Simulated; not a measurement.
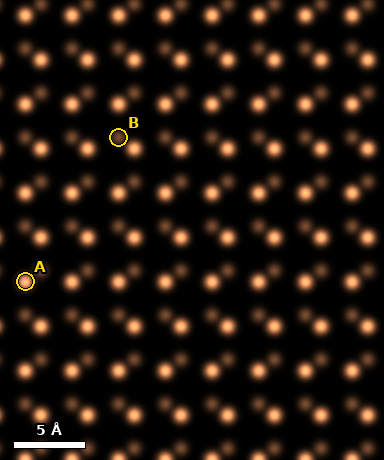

Z-contrast image of GaP (P6_3mc, No. 186) along [100]. Simulation: incoherent imaging, intensity Z^1.7 per atom, probe width 0.76 Å, thin sample. The display is stretched by a gamma of 0.8; percentages refer to the linear signal. Atomic positions: the end point of a relaxation with the program, DFT PBEsol, scalar-relativistic, plane waves, PAW; the starting structure was generated, so it need not be a known form of this composition.

```yaml
crystal:
  lattice:
    - [3.83312, 0.00000, 0.00000]
    - [-1.91656, 3.31958, 0.00000]
    - [0.00000, 0.00000, 6.31732]
  atoms:
    - { symbol: Ga, position: [0.33333, 0.66667, 0.00056] }
    - { symbol: P, position: [0.33333, 0.66667, 0.37444] }
    - { symbol: Ga, position: [0.66667, 0.33333, 0.50056] }
    - { symbol: P, position: [0.66667, 0.33333, 0.87444] }
```

> Name the elements in each circled column.

A: Ga (1 Ga per 3.83 Å along the beam; the brightest kind). B: P (1 P per 3.83 Å along the beam; about 30 % of the brightest peak). Brightness is counted from the darkest point of the image.

Timing: a run of the PBEsol cell relaxation behind this (4 atoms in its input) took 21 s (wall time) on one thread of Intel Xeon Platinum 8488C (Sapphire Rapids), with a peak memory of 0.4 GiB. The host was shared, so the time is rough. The program was a development build.
